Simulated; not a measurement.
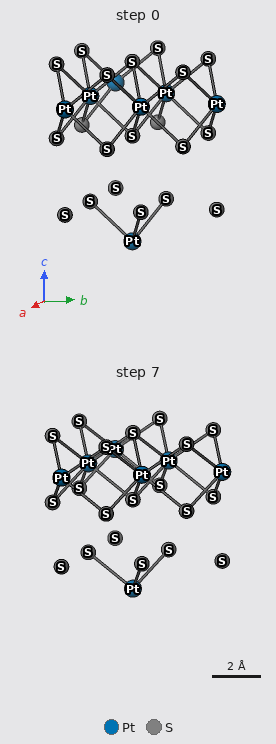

The structure of a crystal of PtS2 (built on the 2H (MoS2) bulk type) before (top) and after (bottom) a relaxation, at one scale.

A ball-and-stick model of the atoms within 5.0 Å of the atom that moves most (axes of the cell of the calculation), seen slightly off an axis.

These are results of DFT, PBE-D3(BJ), plane waves, PAW, not measurements. Set-up: plane-wave cutoff 420 eV; k-point mesh 12 × 12 × 2; occupations fermi dirac; smearing width 0.02 eV; no spin polarisation; cell and atoms relaxed; force threshold 0.005 eV/Å.

What changed between the two?

Answer. Over 5 accepted moves (7 points after the start) the energy falls by 109 meV per atom. Largest force component: 0.26 eV/Å at the start, 0.0017 eV/Å at the end. Pressure: 1.02 GPa at the start and 0.01 GPa at the end. The line search rejected the trial step at point 4 of the run, counted from 0. At 1 point the geometry stayed and the basis and grid were re-selected for the new cell (energy shift of 0.1 meV per atom at most each time). The largest moves relative to the cell, 0.067 Å, are those of S atoms. Pt stays in place. The drawn cell changes as follows: a = b 3.238 → 3.430 Å (+5.9 %), c 12.159 → 10.441 Å (−14.1 %); the volume changes by −3.6 %. Some distances before and after: S–S 3.162 → 2.848 Å, Pt–S 2.448 → 2.439 Å. Bond angles that change, for instance: S–Pt–S 80.4° → 71.4°, Pt–S–Pt 82.8° → 89.4°, S–Pt–S 82.8° → 89.4°. The space group stays P6_3/mmc (No. 194).

Time and hardware: a run of the PBE-D3(BJ) relaxation behind this (6 atoms in its input) took 16 s (wall time) on 2 threads of AMD EPYC 7R13 (Zen 3), with a peak memory of 0.68 GiB. Command: `dft run input.yaml --threads 2 --pin off --max-ram 20275MiB --backend cpu --events-out ev --progress --plain --runs-dir out`. The host was shared, and the program was a development build.
